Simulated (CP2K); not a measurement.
# InGaN$_{2}$: single-point calculation

The run: single-point calculation of InGaN$_{2}$ (P-4m2, 4 atoms in the cell). Method and program: with the settings of its input (CP2K 2026.2).

The structure was built on a prototype by a generator; it need not be a known phase. The run did not end well. The geometry comes from this level: r2SCAN.

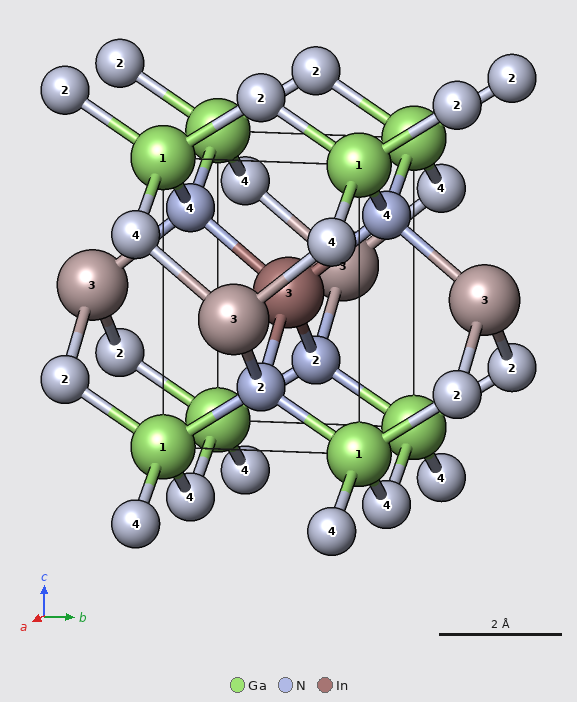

The structure as given in the input (ball-and-stick view of the cell of the calculation, seen slightly off an axis; neighbours outside the cell are drawn fainter; atoms are numbered from 1 in the order of the input). Near neighbours in the crystal (not all of them lie inside the picture): Ga has 4 N at 1.97 Å; N has 2 Ga at 1.97 Å and 2 In at 2.14 Å; In has 4 N at 2.14 Å.

## Input file
```
&GLOBAL
 PROJECT run
 RUN_TYPE ENERGY_FORCE
 PRINT_LEVEL LOW
&END GLOBAL
&FORCE_EVAL
 METHOD QS
 STRESS_TENSOR ANALYTICAL
 &DFT
  BASIS_SET_FILE_NAME BASIS_MOLOPT
  POTENTIAL_FILE_NAME GTH_POTENTIALS
  &QS
   EXTRAPOLATION USE_GUESS
  &END QS
  &MGRID
   CUTOFF 500
   REL_CUTOFF 50
  &END MGRID
  &XC
   &XC_FUNCTIONAL PBE
   &END XC_FUNCTIONAL
  &END XC
  &KPOINTS
   SCHEME MONKHORST-PACK 5 5 5
   SYMMETRY F
   FULL_GRID F
  &END KPOINTS
  &SCF
   ADDED_MOS 10
   EPS_SCF 1e-6
   MAX_SCF 4
   &DIAGONALIZATION
   &END DIAGONALIZATION
   &MIXING
    METHOD BROYDEN_MIXING
    ALPHA 0.3
   &END MIXING
   &SMEAR
    METHOD FERMI_DIRAC
    ELECTRONIC_TEMPERATURE [K] 232
   &END SMEAR
   &PRINT
    &ITERATION_INFO
    &END ITERATION_INFO
   &END PRINT
  &END SCF
  &PRINT
   &BAND_STRUCTURE
    FILE_NAME bands.bs
    ADDED_MOS 6
    &KPOINT_SET
     UNITS B_VECTOR
     SPECIAL_POINT 0.00000000 0.00000000 0.00000000
     NPOINTS 0
    &END KPOINT_SET
    &KPOINT_SET
     UNITS B_VECTOR
     SPECIAL_POINT 0.00000000 0.50000000 0.00000000
     NPOINTS 0
    &END KPOINT_SET
    &KPOINT_SET
     UNITS B_VECTOR
     SPECIAL_POINT 0.50000000 0.50000000 0.00000000
     NPOINTS 0
    &END KPOINT_SET
    &KPOINT_SET
     UNITS B_VECTOR
     SPECIAL_POINT 0.00000000 0.00000000 0.50000000
     NPOINTS 0
    &END KPOINT_SET
    &KPOINT_SET
     UNITS B_VECTOR
     SPECIAL_POINT 0.00000000 0.50000000 0.50000000
     NPOINTS 0
    &END KPOINT_SET
    &KPOINT_SET
     UNITS B_VECTOR
     SPECIAL_POINT 0.50000000 0.50000000 0.50000000
     NPOINTS 0
    &END KPOINT_SET
   &END BAND_STRUCTURE
  &END PRINT
 &END DFT
 &SUBSYS
  &CELL
   A 3.34000570 0.00000000 0.00000000
   B 0.00000000 3.34000570 0.00000000
   C -0.00000000 -0.00000000 4.79177943
  &END CELL
  &COORD
   SCALED
   Ga 0.00000000 0.00000000 0.00000000
   N 0.00000000 0.50000000 0.21988237
   In 0.50000000 0.50000000 0.50000000
   N 0.50000000 0.00000000 0.78011763
  &END COORD
  &KIND Ga
   BASIS_SET SZV-MOLOPT-SR-GTH
   POTENTIAL GTH-PBE
  &END KIND
  &KIND N
   BASIS_SET SZV-MOLOPT-SR-GTH
   POTENTIAL GTH-PBE
  &END KIND
  &KIND In
   BASIS_SET SZV-MOLOPT-SR-GTH
   POTENTIAL GTH-PBE
  &END KIND
 &END SUBSYS
 &PRINT
  &STRESS_TENSOR
  &END STRESS_TENSOR
  &FORCES
  &END FORCES
 &END PRINT
&END FORCE_EVAL
```

Machine: 2 threads of Arm Neoverse V2, 24 GiB of memory available, shared host.

Launch command:
```bash
cp2k.psmp -i run.inp
```

## What the program printed
```
3bttqi

 CP2K| version string:                                       CP2K version 2026.2
 CP2K|            -lib tblite libvori libbqb
 CP2K| Input file name                                                   run.inp

 GLOBAL| Force Environment number                                              1
 GLOBAL| Cholesky decomposition library                                ScaLAPACK
 GLOBAL| Direct generalized diagonalization requested                          F
 GLOBAL| Matrix multiplication library                                 ScaLAPACK

 GENERATE|  Preliminary Number of Bonds generated:                             0
 GENERATE|  Achieved consistency in connectivity generation.

 *******************************************************************************
 *******************************************************************************
 **                                                                           **
 **     #####                         ##              ##                      **
 **    ##   ##            ##          ##              ##                      **
 **   ##     ##                       ##            ######                    **
 **   ##     ##  ##   ##  ##   #####  ##  ##   ####   ##    #####    #####    **
 **   ##     ##  ##   ##  ##  ##      ## ##   ##      ##   ##   ##  ##   ##   **
 **   ##  ## ##  ##   ##  ##  ##      ####     ###    ##   ######   ######    **
 **    ##  ###   ##   ##  ##  ##      ## ##      ##   ##   ##       ##        **
 **     #######   #####   ##   #####  ##  ##  ####    ##    #####   ##        **
 **           ##                                                    ##        **
 **                                                                           **
 **                                                ... make the atoms dance   **
 **                                                                           **
 **                      J. Chem. Phys. 152, 194103 (2020)                    **
 **                                                                           **
 *******************************************************************************

 *** available. The full set of unoccupied MOs will be used. Use           ***
 *** 'ADDED_MOS -1' to always use all available MOs and to get rid of this ***
 *** warning.                                                              ***

 TOTAL NUMBERS AND MAXIMUM NUMBERS

  Total number of            - Atomic kinds:                                   3
                             - Atoms:                                          4
                             - Shell sets:                                     4
                             - Shells:                                        10
                             - Primitive Cartesian functions:                 22
                             - Cartesian basis functions:                     28
                             - Spherical basis functions:                     26

  Maximum angular momentum of- Orbital basis functions:                        2
                             - Local part of the GTH pseudopotential:          2
                             - Non-local part of the GTH pseudopotential:      4

 SCF PARAMETERS         Density guess:                                    ATOMIC
                        --------------------------------------------------------
                        max_scf:                                               4
                        max_scf_history:                                       0
                        max_diis:                                              4
                        --------------------------------------------------------
                        eps_scf:                                        1.00E-06
                        eps_scf_history:                                0.00E+00
                        eps_diis:                                       1.00E-01
                        eps_eigval:                                     1.00E-05
                        --------------------------------------------------------
                        level_shift [a.u.]:                             0.000000
                        added MOs                                         8    0
                        --------------------------------------------------------
                        Mixing method:                            BROYDEN_MIXING
                                                charge density mixing in g-space
                        --------------------------------------------------------
                        Smear method:                                FERMI_DIRAC
                        Electronic temperature [K]:                        232.0
                        Electronic temperature [a.u.]:                  7.35E-04
                        Accuracy threshold:                             1.00E-10
                        --------------------------------------------------------
                        No outer SCF

 Extrapolation method: initial_guess

 Number of electrons:                                                         36
 Number of occupied orbitals:                                                 18
 Number of molecular orbitals:                                                26

 Number of orbital functions:                                                 26
 Number of independent orbital functions:                                     26

 SCF WAVEFUNCTION OPTIMIZATION

  ------------------------------------------------------------------------------
     1 NoMix/Diag. 0.30E+00    0.3     1.37014728      -150.7484137852 -1.51E+02
     2 Broy./Diag. 0.30E+00    0.4     0.21961515      -149.4708385357  1.28E+00
     3 Broy./Diag. 0.30E+00    0.4     0.06658069      -150.6163894895 -1.15E+00
     4 Broy./Diag. 0.30E+00    0.4     0.00880578      -150.7278445296 -1.11E-01

  Leaving inner SCF loop after reaching     4 steps.

  Electronic density on regular grids:        -35.9999999962        0.0000000038
  Core density on regular grids:               35.9999999972       -0.0000000028
  Total charge density on r-space grids:        0.0000000011
  Total charge density g-space grids:           0.0000000011

  Overlap energy of the core charge distribution:               0.00000000412427
  Self energy of the core charge distribution:               -236.94613643182475
  Core Hamiltonian energy:                                     73.01749281469490
  Hartree energy:                                              36.12430564394961
  Exchange-correlation energy:                                -22.92350654582023
  Electronic entropic energy:                                  -0.00000001092587
  Fermi energy:                                                 0.28191865339918

  Total energy:                                              -150.72784452957313
  Total energy (extrapolated to T->0):                       -150.72784452411020

 *******************************************************************************
 *   ___                                                                       *
 *  /   \                                                                      *
 * [ABORT]                                                                     *
 *  \___/     SCF run NOT converged. To continue the calculation regardless,   *
 *    |             please set the keyword IGNORE_CONVERGENCE_FAILURE.         *
 *  O/|                                                                        *
 * /| |                                                                        *
 *******************************************************************************

 ===== Routine Calling Stack =====

            4 scf_env_do_scf
            3 qs_energies
            2 qs_forces
            1 CP2K

Program received signal SIGABRT: Process abort signal.

Backtrace for this error:
#0  0x424a5c3bf957 in ???
#1  0x424a7cc74cac in __pthread_kill_implementation
#2  0x424a7cc1bfb7 in raise
#3  0x424a7cc05d37 in abort
#4  0x424a5ca92d83 in ???
#5  0x424a5ca94297 in ???
#6  0x424a5d9699ab in ???
#7  0x424a5d973c7b in ???
#8  0x424a5d7e555b in ???
#9  0x424a5c674d13 in ???
#10  0x424a5c46a0cf in ???
#11  0x424a5cd4745f in ???
#12  0x424a5cd49d0b in ???
#13  0x424a5c460db3 in ???
#14  0x424a5c45ef13 in ???
#15  0x424a7cc06573 in __libc_start_call_main
#16  0x424a7cc06657 in __libc_start_main_impl
#17  0x424a5c45f06f in ???
#18  0xffffffffffffffff in ???
```

## Outcome

| quantity | value |
| --- | --- |
| outcome | not converged |
| space group (tolerance 0.01 Å) | P-4m2 (115) |
| wall time | 2.1 s (CPU time 3.5 s) |
| peak memory | 0.23 GiB |

Some settings of this run were drawn to be unusual or wrong. The run did not converge. Its last values are not results.
